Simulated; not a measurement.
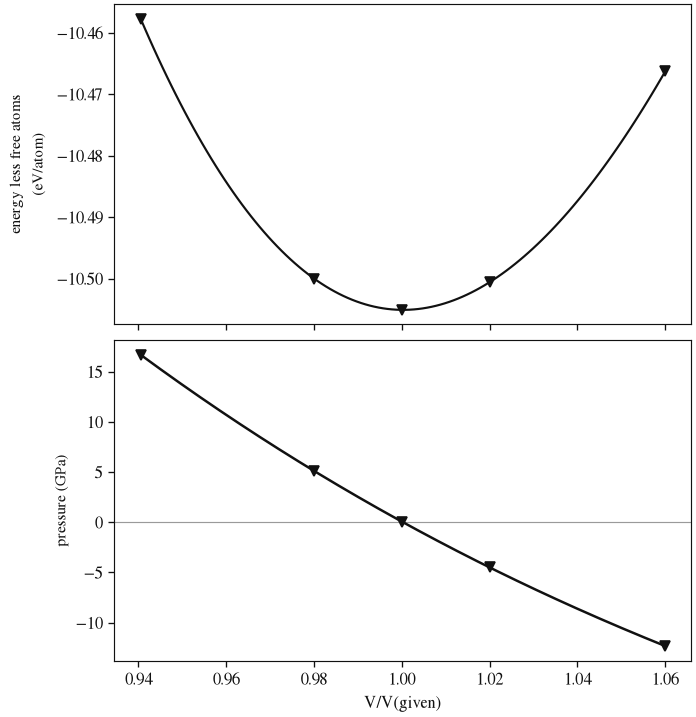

The plot gives the computed energy less free atoms and pressure against V/V(given) for Mo, space group Fm-3m (No. 225).

Cell as given: a = 2.830 Å, b = 2.830 Å, c = 2.830 Å, α = 60.00°, β = 60.00°, γ = 60.00°; 1 atom.

Calculation: periodic Kohn-Sham DFT of a crystal at fixed atoms, scaled to the stated factor times the given cell; pressure positive in compression, energy less spherical unpolarised free atoms. Level: PBE.

```tsv
setting	value
method	all-electron LAPW
relativity	scalar
k mesh	18×18×18
occupations	Fermi–Dirac
smearing width	0.05 eV
basis error target	0.5 (meV/atom)
nucleus	Gaussian
```

V(given) is 16.03 Å³/atom.

The numbers behind the figure:

```csv
V/V(given),energy less free atoms (eV/atom),pressure (GPa)
0.941,-10.4577,16.7
0.980,-10.5000,5.1
1.000,-10.5051,0.1
1.020,-10.5006,-4.5
1.060,-10.4663,-12.3
```

Run times: 5 timed runs behind this needed 12 to 16 s of wall time each (median 13 s), on one thread of Arm Neoverse V2. The hosts were shared, so the times are rough. The program was a development build.
